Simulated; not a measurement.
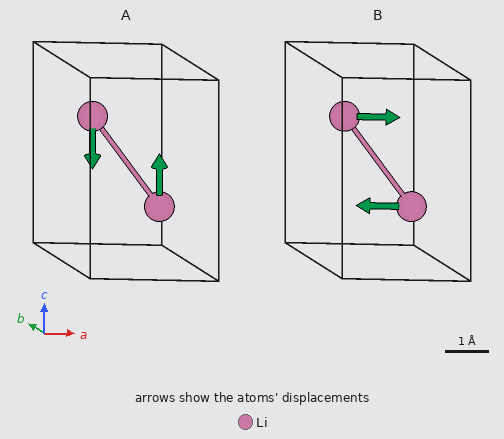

Modes of crystalline Li (a generated structure), space group P6₃/mmc (No. 194), at the zone centre (one member of each degenerate set). The green arrows are the displacements of the atoms (eigenvector over the root of the mass), of arbitrary overall length and sign. The picture is a ball-and-stick view of the conventional cell, seen from a free direction. Lengths and directions refer to the drawn axes.

Theory: DFT PBE, scalar-relativistic, plane waves, PAW.

The frequencies depend somewhat on the k-mesh and the smearing.

### Give the symmetry species and the selection rules of each.

A is B₁g, silent by symmetry (neither infrared- nor Raman-active) (314 cm⁻¹). B is E₂g, Raman-active by symmetry (124 cm⁻¹). The crystal has a centre of inversion, so no mode is both. In a metal the free carriers screen the infrared response.

Run time: the PBE phonon run behind this took 39 s (wall time) on one thread of Intel Xeon 6975P-C (Granite Rapids), with a peak memory of 0.88 GiB. The host was shared with other jobs. The program was a development build.
